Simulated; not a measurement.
# HfN/GaN/W: conductance against the thickness of the layer, part 2 of 7

Aim: the conductance of HfN/GaN/W junctions as the barrier thickens. The lower electrode is HfN rock salt(001), the upper one W bcc(001); the barrier is GaN zinc blende(001) (Ga and Ga faces). In the first transport cell, after relaxation, the nearest pair of electrode and barrier is Hf–Ga at 3.03 Å, at a slant, at the lower face and W–Ga at 2.83 Å, at a slant, at the upper one. All share a net of side 3.203 Å, which strains the lower electrode by +0.0 %, the upper one by +1.0 % and the barrier by -0.4 %, against typed lattice constants near PBE's. The first steps treat the bulk electrodes alone.

PBE DFT, plane waves, PAW files (the session's first sound run).

So far: Starting point; The strained electrode, 4 atoms, electrode HfN rock salt(001).

## 3. The strained electrode, 2 atoms, electrode W bcc(001)

System of this step: W. It takes space group I4/mmm (No. 139, tetragonal). The conventional cell has a = 3.203 Å, b = 3.203 Å, c = 3.147 Å, α = 90.00°, β = 90.00°, γ = 90.00°. W has 8 W at 2.76 Å nearest.

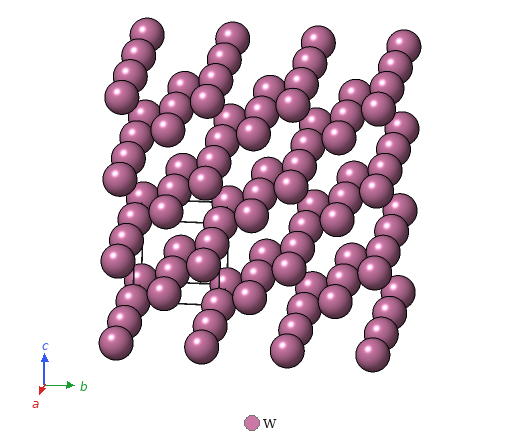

The cell of this step (tungsten pink). 3×3×3 cells are drawn. Some periodic images of atoms are drawn too.

The electrode is held to the junction's net and relaxed along the normal; its spacing is used for the ideal lead layers.

Contents of input.yaml:

```yaml
crystal:
  lattice:
    - [3.203, 0.0, 0.0]
    - [0.0, 3.203, 0.0]
    - [0.0, 0.0, 3.1469]
  atoms:
    - { symbol: W, position: [0.0, 0.0, 0.0] }
    - { symbol: W, position: [0.5, 0.5, 0.5] }
kpoints:
  mp_grid: { grid: [10, 10, 10] }
scf:
  occupations: { method: fermi_dirac, width: 0.1 }
  max_iter: 150
hamiltonian:
  xc: pbe
relax:
  f_tol: 0.01
  max_steps: 40
  cell: { fix: [a, b, angles] }
```

Command:

```
dft run input.yaml --threads 8 --pin off --max-ram 24576MiB --backend cpu --events-out ev --progress --plain --runs-dir out
```

Numbers of over 12 decimals in the logs are rounded to 6 here.

What it wrote:

```text
[...]
Crystal: 2 atoms, lattice volume = 32.285 Å³
Basis set: ecut = 420 eV, 619 PW (Γ), exchange–correlation on 48×48×48 points (8 copies of the dense FFT grid, shifted against one another)
Bands: 18, of which v1, the nominal top of the filled ones, is band 14 counted from 1 (13 counted from 0)
Symmetry: 32 space group operations
[...]
k-points: 126 of 1000
[...]
SCF iter   1: F=—  HF=-20769.656335 eV  |F-HF|=—  |Δ(HF+E_count)|=         —  Δρ=1.79e-3  dr2=3.79e-4  ethr=1.77e-3  ⟨swp⟩=5.0  Hψ=9337  notcnv=0
[...]
SCF iter   6: F=-20769.657233 eV  HF=-20769.657233 eV  |F-HF|=1.22e-9  |Δ(HF+E_count)|=  4.84e-10  Δρ=3.47e-6  dr2=1.62e-9  ethr=1.87e-11  ⟨swp⟩=1.9  Hψ=7040  notcnv=0
SCF 1 converged in 6 iterations: F = -20769.657233 eV  dr2 = 1.62e-9
[...]
relax step   1: F+E_penalty+E_count = -20769.65723311 eV  Δ(F+E_penalty+E_count) = +0.000e0 eV  max|allowed force component| = 6.074e-29 eV/Å  Δτ_max = 0.0000 Å  P = -0.038 GPa  Ω = 32.285 Å³  fix = [a, b, alpha, beta, gamma]  reactions: a -2.046, b -2.046 GPa  (6 SCF iters, dr2 threshold 1.00e-7 eV, accepted)
Crystal: 2 atoms, lattice volume = 33.304 Å³
Basis set: ecut = 420 eV, 643 PW (Γ), exchange–correlation on 48×48×48 points (8 copies of the dense FFT grid, shifted against one another)
[...]
SCF iter   6: F=-20769.630541 eV  HF=-20769.630541 eV  |F-HF|=0.00e0  |Δ(HF+E_count)|=  7.02e-10  Δρ=4.88e-7  dr2=2.06e-11  ethr=5.14e-12  ⟨swp⟩=1.1  Hψ=5303  notcnv=0
SCF 2 converged in 6 iterations: F = -20769.630541 eV  dr2 = 2.06e-11
relax step   2: F+E_penalty+E_count = -20769.63054059 eV  Δ(F+E_penalty+E_count) = +2.669e-2 eV  max|allowed force component| = 3.550e-29 eV/Å  Δτ_max = 0.0000 Å  P = -8.902 GPa  Ω = 33.304 Å³  energy of the carried Pulay correction = -4.605e-4 eV  fix = [a, b, alpha, beta, gamma]  (6 SCF iters, dr2 threshold 2.00e-7 eV, rejected (line search))
Crystal: 2 atoms, lattice volume = 32.544 Å³
[...]
SCF iter   6: F=-20769.660046 eV  HF=-20769.660046 eV  |F-HF|=1.09e-11  |Δ(HF+E_count)|=  4.44e-10  Δρ=3.40e-7  dr2=1.18e-11  ethr=1.00e-12  ⟨swp⟩=4.9  Hψ=11012  notcnv=0
SCF 3 converged in 6 iterations: F = -20769.660046 eV  dr2 = 1.18e-11
relax step   3: F+E_penalty+E_count = -20769.66004642 eV  Δ(F+E_penalty+E_count) = -2.813e-3 eV  max|allowed force component| = 6.666e-29 eV/Å  Δτ_max = 0.0000 Å  P = -2.470 GPa  Ω = 32.544 Å³  energy of the carried Pulay correction = -1.186e-4 eV  fix = [a, b, alpha, beta, gamma]  reactions: a -3.544, b -3.544 GPa  (6 SCF iters, accepted)
[...]
relax step   4: F+E_penalty+E_count = -20769.66007516 eV  Δ(F+E_penalty+E_count) = -2.874e-5 eV  max|allowed force component| = 5.916e-30 eV/Å  Δτ_max = 0.0000 Å  P = -2.292 GPa  Ω = 32.525 Å³  energy of the carried Pulay correction = -1.097e-4 eV  fix = [a, b, alpha, beta, gamma]  reactions: a -3.435, b -3.435 GPa  (6 SCF iters, dr2 threshold 2.00e-7 eV, accepted)
[...]
SCF iter   8: F=-20769.660192 eV  HF=-20769.660192 eV  |F-HF|=3.64e-12  |Δ(HF+E_count)|=  3.64e-12  Δρ=7.97e-11  dr2=4.52e-19  ethr=1.00e-12  ⟨swp⟩=2.0  Hψ=5547  notcnv=0
SCF 5 converged in 8 iterations: F = -20769.660192 eV  dr2 = 4.52e-19
relax step   5: F+E_penalty+E_count = -20769.66019224 eV  Δ(F+E_penalty+E_count) = -1.171e-4 eV  max|allowed force component| = 3.510e-29 eV/Å  Δτ_max = 0.0000 Å  P = -2.293 GPa  Ω = 32.525 Å³  fix = [a, b, alpha, beta, gamma]  reactions: a -3.436, b -3.436 GPa  stress off target by 6.62e-3 GPa on what of the cell is left free  SCF on the basis re-selected at this cell (its energy is not comparable with the rows above)  (8 SCF iters)
[...]
SCF converged after 8 iterations
Free energy (F): -20769.660192 eV
[...]
Internal energy: -20769.632128 eV  (E = F + TS)
E sigma→0 (E₀):  -20769.646160 eV
Entropy (-TS):   -0.028064 eV (-14.032 meV/atom)
Fermi energy:    21.960643 eV
[...]
--- Stress (GPa, compression-positive) ---
       -3.435757      -0.000000       0.000000
        0.000000      -3.435757       0.000000
        0.000000       0.000000      -0.006621
  P = ⅓ Tr σ = -2.2927 GPa (-22.927 kbar)
--- Relaxed structure (4 steps of the walk, 3 accepted, 1 SCFs on fresh bases) ---
[...]
cell:  # Å, volume = 32.5248 Å³
    - [3.203, 0, 0.0]
    - [0, 3.203, 0.0]
    - [0.0, 0.0, 3.170300]
  atoms:
    - { symbol: W, position: [0.0, 0.0, 0.0] }
    - { symbol: W, position: [0.500000, 0.500000, 0.5] }
```

Wall time 1.6 s (8 threads of Intel Xeon 6975P-C (Granite Rapids), shared host); peak memory 0.46 GiB; 8.2 s of CPU time.

The steps of the relaxation:

```tsv
step	energy less that of the first step (eV)	largest force component (eV/Å)	pressure (GPa)	volume (Å³)
1	0.0000	0.0000	-0.04	32.28
2	0.0267	0.0000	-8.90	33.30
3	-0.0028	0.0000	-2.47	32.54
4	-0.0028	0.0000	-2.29	32.52
5*	-0.0030	0.0000	-2.29	32.52
```

Relaxation steps marked * repeat the geometry before them on a plane-wave basis chosen anew for their cell, so energy and pressure can jump there. Relaxation step 2 was tried and not accepted.

Forces are held to the 32 operations that the run works with; a distortion that breaks them can't arise in this run.

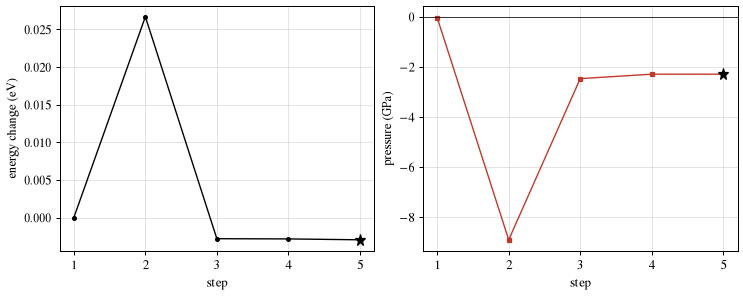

Energy and pressure along the relaxation. Stars mark steps on a basis chosen anew.

```tsv
conventional cell, symmetrised	before	after	change
a (Å)	3.203	3.203	+0.0 %
b (Å)	3.203	3.203	+0.0 %
c (Å)	3.147	3.170	+0.7 %
volume (Å³/atom)	16.14	16.26	+0.7 %
```

The relaxed structure:

```xyz
2
Lattice="3.2030 0.0000 0.0000 0.0000 3.2030 0.0000 0.0000 0.0000 3.1703" Properties=species:S:1:pos:R:3 pbc="T T T"
W     0.0000    0.0000    0.0000
W     1.6015    1.6015    1.5852
```

Numbers from this step:

| Item | Value |
| --- | --- |
| free energy | -20769.6602 eV |
| Fermi energy | 21.96 eV |
| pressure | -2.293 GPa |

## 4. Relaxation

System of this step: HfN/GaN/W. The cell holds 21 atoms: 8 N, 4 Hf, 5 Ga and 4 W. Its edges and angles: a = 3.203 Å, b = 3.203 Å, c = 41.000 Å, α = 90.0°, β = 90.0°, γ = 90.0°. Vacuum lies along c.

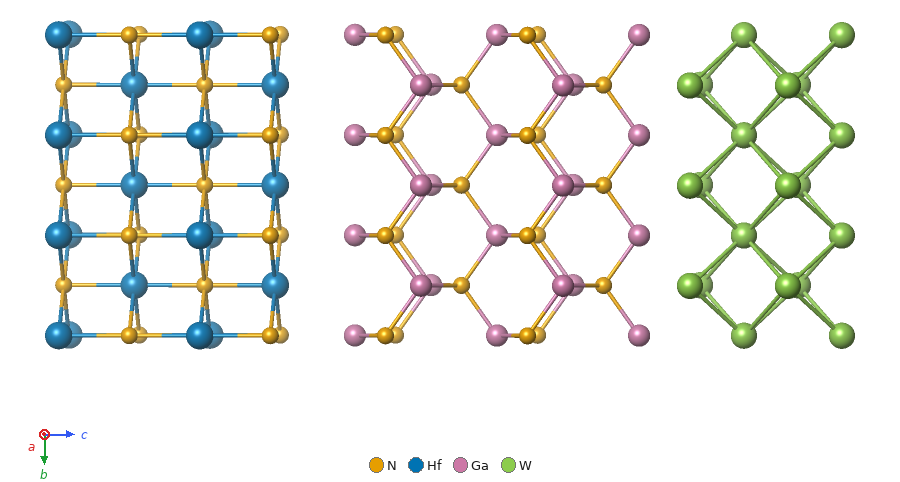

The cell of this step (nitrogen orange, hafnium blue, gallium pink, tungsten green). 1×3×1 cells are drawn. Some periodic images of atoms are drawn too.

The starting distances are typed guesses, too rough for a quantity that is exponential in distance. A short slab in vacuum serves: only the barrier and the layers next to it are taken over, and later cells can add or drop layers in the barrier's middle. The dipole correction removes the field that unlike faces would set up across the vacuum.

Contents of input.yaml:

```yaml
crystal:
  lattice:
    - [3.203, 0.0, 0.0]
    - [0.0, 3.203, 0.0]
    - [0.0, 0.0, 40.9995424108]
  atoms:
    - { symbol: "N", position: [0.5, 0.5, 0.1951241289] }
    - { symbol: Hf, position: [0.0, 0.0, 0.1951241289] }
    - { symbol: "N", position: [0.0, 0.0, 0.2503709867] }
    - { symbol: Hf, position: [0.5, 0.5, 0.2503709867] }
    - { symbol: "N", position: [0.5, 0.5, 0.3056178444] }
    - { symbol: Hf, position: [0.0, 0.0, 0.3056178444] }
    - { symbol: "N", position: [0.0, 0.0, 0.3608647021] }
    - { symbol: Hf, position: [0.5, 0.5, 0.3608647021] }
    - { symbol: Ga, position: [0.5, 0.0, 0.4233139394] }
    - { symbol: "N", position: [0.0, 0.0, 0.4511446877] }
    - { symbol: Ga, position: [0.0, 0.5, 0.4789754359] }
    - { symbol: "N", position: [0.5, 0.5, 0.5068061842] }
    - { symbol: Ga, position: [0.5, 0.0, 0.5346369324] }
    - { symbol: "N", position: [0.0, 0.0, 0.5624676807] }
    - { symbol: Ga, position: [0.0, 0.5, 0.5902984289] }
    - { symbol: "N", position: [0.5, 0.5, 0.6181291772] }
    - { symbol: Ga, position: [0.5, 0.0, 0.6459599254] }
    - { symbol: W, position: [0.0, 0.5, 0.6897440983] }
    - { symbol: W, position: [0.5, 0.0, 0.7281213559] }
    - { symbol: W, position: [0.0, 0.5, 0.7664986135] }
    - { symbol: W, position: [0.5, 0.0, 0.8048758711] }
kpoints:
  mp_grid: { grid: [8, 8, 1] }
scf:
  occupations: { method: fermi_dirac, width: 0.1 }
  max_iter: 150
hamiltonian:
  xc: pbe
efield:
  axis: 3
  dipole_correction: true
relax:
  f_tol: 0.04
  max_steps: 60
output:
  forces: true
```

What it wrote:

```text
[...]
Crystal: 21 atoms, lattice volume = 420.623 Å³
Basis set: ecut = 420 eV, 8241 PW (Γ), exchange–correlation on 48×48×576 points (8 copies of the dense FFT grid, shifted against one another)
Bands: 159, of which v1, the nominal top of the filled ones, is band 133 counted from 1 (132 counted from 0)
Symmetry: 4 space group operations
[...]
k-points: 25 of 64
[...]
SCF iter   1: F=—  HF=-126422.727453 eV  |F-HF|=—  |Δ(HF+E_count)|=         —  Δρ=1.11e-2  dr2=6.66e1  ethr=1.77e-3  p=-0.054 e·Å  D=-2.32e-2 V/Å  ΔV_dip=0.95 eV  dr2_dipole=9.12e1  V_vac-E_F(+/−)=4.16/3.21 eV  ⟨swp⟩=7.2  Hψ=15891  notcnv=0  defer=50
efield: sawtooth ramp at fractional position 0.9500 (placed from the atoms, in the widest stretch of the axis that holds none; the zero of the levels goes with the place), width 0.1000; the density the first Hamiltonian is built on has a dipole p = -0.054 e·Å; the dipole correction subtracts the counter field D = -2.32e-2 V/Å, which shifts the + side's vacuum level by +0.95 eV against the − side's; the planar-averaged density in the ramp window peaks in size at 1.2e-4 e/Å³
[...]
SCF iter   2: F=—  HF=-126422.445083 eV  |F-HF|=—  |Δ(HF+E_count)|=   2.82e-1  Δρ=6.36e-3  dr2=1.33e1  ethr=1.77e-3  p=-0.106 e·Å  D=-4.57e-2 V/Å  ΔV_dip=1.87 eV  dr2_dipole=2.13e1  V_vac-E_F(+/−)=4.23/2.36 eV  ⟨swp⟩=2.0  Hψ=4976  notcnv=0  defer=188
[...]
SCF iter   8: F=-126422.364725 eV  HF=-126422.364732 eV  |F-HF|=7.26e-6  |Δ(HF+E_count)|=   3.74e-8  Δρ=1.49e-5  dr2=6.78e-6  ethr=1.51e-8  p=-0.079 e·Å  D=-3.41e-2 V/Å  ΔV_dip=1.40 eV  dr2_dipole=2.65e-6  V_vac-E_F(+/−)=4.18/2.78 eV  ⟨swp⟩=3.4  Hψ=15084  notcnv=0
WARN: efield: at this solve's end the planar-averaged density reaches 7.71e-5 e/Å³ inside the ramp window [0.9256, 0.0744] (bound 1e-5 e/Å³); the window's nearer edge stands 4.95 Å from this solve's nearest atom along the axis. Its work functions, free energy, forces, stress, dipole, levels and responses can be off, and this figure does not tell by how much. A short vacuum, a low `basis.ecutwfc` or `basis.ecutrho_ratio` and negative occupations (`scf.occupations.method`) can put density there. See the manual's quickstart, § The vacuum guard
SCF 1 converged in 8 iterations: F = -126422.364725 eV  dr2 = 6.78e-6
[...]
relax step   1: F+E_penalty+E_count = -126422.36472458 eV  Δ(F+E_penalty+E_count) = +0.000e0 eV  max|allowed force component| = 1.950e0 eV/Å  Δτ_max = 0.0000 Å  (8 SCF iters, dr2 threshold 4.00e-5 eV, accepted)
[...]
SCF iter   1: F=—  HF=-126422.957959 eV  |F-HF|=—  |Δ(HF+E_count)|=         —  Δρ=1.02e-2  dr2=3.13e0  ethr=1.18e-3  p=-0.079 e·Å  D=-3.41e-2 V/Å  ΔV_dip=1.40 eV  dr2_dipole=2.46e0  V_vac-E_F(+/−)=4.26/2.85 eV  ⟨swp⟩=1.0  Hψ=13039  notcnv=0  defer=74
efield: sawtooth ramp at fractional position 0.9500 (handed on by an earlier solve), width 0.1000; the density the first Hamiltonian is built on has a dipole p = -0.079 e·Å; the dipole correction subtracts the counter field D = -3.41e-2 V/Å, which shifts the + side's vacuum level by +1.40 eV against the − side's; the planar-averaged density in the ramp window peaks in size at 7.5e-5 e/Å³
[...]
SCF iter   2: F=—  HF=-126422.889925 eV  |F-HF|=—  |Δ(HF+E_count)|=   6.80e-2  Δρ=4.50e-3  dr2=4.26e-1  ethr=1.18e-3  p=-0.086 e·Å  D=-3.69e-2 V/Å  ΔV_dip=1.51 eV  dr2_dipole=2.87e-1  V_vac-E_F(+/−)=3.97/2.46 eV  ⟨swp⟩=3.1  Hψ=5334  notcnv=0  defer=78
[...]
SCF iter   6: F=-126422.860608 eV  HF=-126422.860659 eV  |F-HF|=5.12e-5  |Δ(HF+E_count)|=   3.62e-5  Δρ=8.22e-5  dr2=7.62e-5  ethr=3.77e-8  p=-0.101 e·Å  D=-4.34e-2 V/Å  ΔV_dip=1.78 eV  dr2_dipole=2.80e-7  V_vac-E_F(+/−)=4.12/2.34 eV  ⟨swp⟩=4.3  Hψ=17980  notcnv=0
[...]
SCF 2 converged in 6 iterations: F = -126422.860608 eV  dr2 = 7.62e-5
[...]
relax step   2: F+E_penalty+E_count = -126422.86060773 eV  Δ(F+E_penalty+E_count) = -4.959e-1 eV  max|allowed force component| = 1.710e0 eV/Å  Δτ_max = 0.1949 Å  (6 SCF iters, dr2 threshold 1.00e-4 eV, accepted)
SCF iter   1: F=—  HF=-126423.519757 eV  |F-HF|=—  |Δ(HF+E_count)|=         —  Δρ=2.33e-2  dr2=1.15e1  ethr=3.10e-3  p=-0.101 e·Å  D=-4.34e-2 V/Å  ΔV_dip=1.78 eV  dr2_dipole=8.99e0  V_vac-E_F(+/−)=4.07/2.28 eV  ⟨swp⟩=4.8  Hψ=10061  notcnv=0  defer=37
[...]
SCF iter   7: F=-126422.950387 eV  HF=-126422.950439 eV  |F-HF|=5.19e-5  |Δ(HF+E_count)|=   1.10e-5  Δρ=6.21e-5  dr2=4.05e-5  ethr=3.77e-8  p=-0.098 e·Å  D=-4.21e-2 V/Å  ΔV_dip=1.73 eV  dr2_dipole=1.42e-5  V_vac-E_F(+/−)=4.07/2.35 eV  ⟨swp⟩=4.0  Hψ=17287  notcnv=0
[...]
SCF 3 converged in 7 iterations: F = -126422.950387 eV  dr2 = 4.05e-5
relax step   3: F+E_penalty+E_count = -126422.95038723 eV  Δ(F+E_penalty+E_count) = -8.978e-2 eV  max|allowed force component| = 7.540e-1 eV/Å  Δτ_max = 0.1905 Å  (7 SCF iters, dr2 threshold 1.00e-4 eV, accepted)
[...]
relax step   4: F+E_penalty+E_count = -126423.02577110 eV  Δ(F+E_penalty+E_count) = -7.538e-2 eV  max|allowed force component| = 2.651e-1 eV/Å  Δτ_max = 0.1320 Å  (7 SCF iters, dr2 threshold 1.00e-4 eV, accepted)
[...]
relax step   5: F+E_penalty+E_count = -126423.04388572 eV  Δ(F+E_penalty+E_count) = -1.811e-2 eV  max|allowed force component| = 1.356e-1 eV/Å  Δτ_max = 0.0553 Å  (6 SCF iters, dr2 threshold 8.68e-6 eV, accepted)
[...]
relax step   6: F+E_penalty+E_count = -126423.04688195 eV  Δ(F+E_penalty+E_count) = -2.996e-3 eV  max|allowed force component| = 2.489e-2 eV/Å  Δτ_max = 0.0221 Å  (7 SCF iters, dr2 threshold 2.27e-6 eV, accepted)
[...]
SCF iter   3: F=-126423.046883 eV  HF=-126423.046883 eV  |F-HF|=7.49e-8  |Δ(HF+E_count)|=   1.77e-7  Δρ=2.88e-6  dr2=6.19e-8  ethr=3.77e-11  p=-0.100 e·Å  D=-4.29e-2 V/Å  ΔV_dip=1.76 eV  dr2_dipole=2.46e-8  V_vac-E_F(+/−)=4.09/2.33 eV  ⟨swp⟩=3.6  Hψ=16512  notcnv=0
[...]
SCF 7 converged in 3 iterations: F = -126423.046883 eV  dr2 = 6.19e-8
relax step   7: F+E_penalty+E_count = -126423.04688254 eV  Δ(F+E_penalty+E_count) = -5.890e-7 eV  max|allowed force component| = 2.498e-2 eV/Å  Δτ_max = 0.0000 Å  (3 SCF iters, accepted)
SCF converged after 3 iterations
Free energy (F): -126423.046883 eV
[...]
Internal energy: -126422.782772 eV  (E = F + TS)
E sigma→0 (E₀):  -126422.914827 eV
Entropy (-TS):   -0.264110 eV (-12.577 meV/atom)
Fermi energy:    10.170149 eV
Dipole field:    D = -0.043081 V/Å  (p = -0.100143 e·Å, saw-weighted, corrected)
Work function:   Φ+ = 4.0915 eV   Φ− = 2.3250 eV
Levels:          The Fermi level and band energies are counted from a zero that moves with the ramp; work functions are not
Vacuum region:   at the solve's end the planar-averaged density reaches 2.67e-5 e/Å³ inside the ramp window [0.9256, 0.0744] (bound 1e-5 e/Å³); by the running means of the window's planes the mean density over a ramp is at most 2.42e-5 e/Å³, which is held to the bound (the quickstart, § The vacuum guard, A window that rings)
[...]
--- Forces (eV/Å), atoms counted from 1 ---
  atom   1  N      0.00000000     0.00000000    -0.02497556
  atom   2  Hf     0.00000000     0.00000000     0.00688071
  atom   3  N      0.00000000     0.00000000    -0.00184247
  atom   4  Hf     0.00000000     0.00000000     0.02070646
  atom   5  N      0.00000000     0.00000000    -0.01160755
  atom   6  Hf     0.00000000     0.00000000     0.00648090
  atom   7  N      0.00000000     0.00000000     0.00410212
  atom   8  Hf     0.00000000     0.00000000    -0.01539644
  atom   9  Ga     0.00000000     0.00000000     0.00946875
  atom  10  N      0.00000000     0.00000000    -0.01294273
  atom  11  Ga     0.00000000     0.00000000     0.00857825
  atom  12  N      0.00000000     0.00000000    -0.00083504
  atom  13  Ga     0.00000000     0.00000000     0.00797233
  atom  14  N      0.00000000     0.00000000    -0.01723547
  atom  15  Ga     0.00000000     0.00000000     0.01712788
  atom  16  N      0.00000000     0.00000000    -0.01086391
  atom  17  Ga     0.00000000     0.00000000     0.00649688
  atom  18  W      0.00000000     0.00000000     0.00219727
  atom  19  W      0.00000000     0.00000000     0.00772247
  atom  20  W      0.00000000     0.00000000    -0.00118530
  atom  21  W      0.00000000     0.00000000    -0.00076921
  max |Σ_I F_I| component: 8.04e-5 eV/Å
--- Relaxed structure (7 steps of the walk, 7 accepted, 0 SCFs on fresh bases) ---
  F+E_penalty+E_count = -126423.04688254 eV   max|allowed force component| = 2.498e-2 eV/Å
  atoms:
    - { symbol: N, position: [0.500000, 0.500000, 0.190108] }
    - { symbol: Hf, position: [0.0, 0.0, 0.194592] }
    - { symbol: N, position: [0.0, 0.0, 0.246646] }
    - { symbol: Hf, position: [0.500000, 0.500000, 0.247854] }
    - { symbol: N, position: [0.500000, 0.500000, 0.305084] }
    - { symbol: Hf, position: [0.0, 0.0, 0.302640] }
    - { symbol: N, position: [0.0, 0.0, 0.355899] }
    - { symbol: Hf, position: [0.500000, 0.500000, 0.362077] }
    - { symbol: Ga, position: [0.500000, 0.0, 0.424708] }
    - { symbol: N, position: [0.0, 0.0, 0.453633] }
    - { symbol: Ga, position: [0.0, 0.500000, 0.481197] }
    - { symbol: N, position: [0.500000, 0.500000, 0.509225] }
    - { symbol: Ga, position: [0.500000, 0.0, 0.536882] }
    - { symbol: N, position: [0.0, 0.0, 0.564917] }
    - { symbol: Ga, position: [0.0, 0.500000, 0.592630] }
    - { symbol: N, position: [0.500000, 0.500000, 0.620552] }
    - { symbol: Ga, position: [0.500000, 0.0, 0.650328] }
    - { symbol: W, position: [0.0, 0.500000, 0.691641] }
    - { symbol: W, position: [0.500000, 0.0, 0.726390] }
    - { symbol: W, position: [0.0, 0.500000, 0.767460] }
    - { symbol: W, position: [0.500000, 0.0, 0.800464] }
```

Elapsed: 66 s, on 8 threads; peak memory 3.3 GiB.

This run has no spin polarisation although its electron count is odd.

(Part 2 of 7 ends here.)

[Logs are printed without paths, hosts, clocks, repeated set-up lines and the standing remarks that a program may print on its own settings, such as how far it seeks lower states.]

[Hosts, paths, dates, database ids (printed as entryN), source tags and the programs' standing remarks are cut or masked in the printed files.]
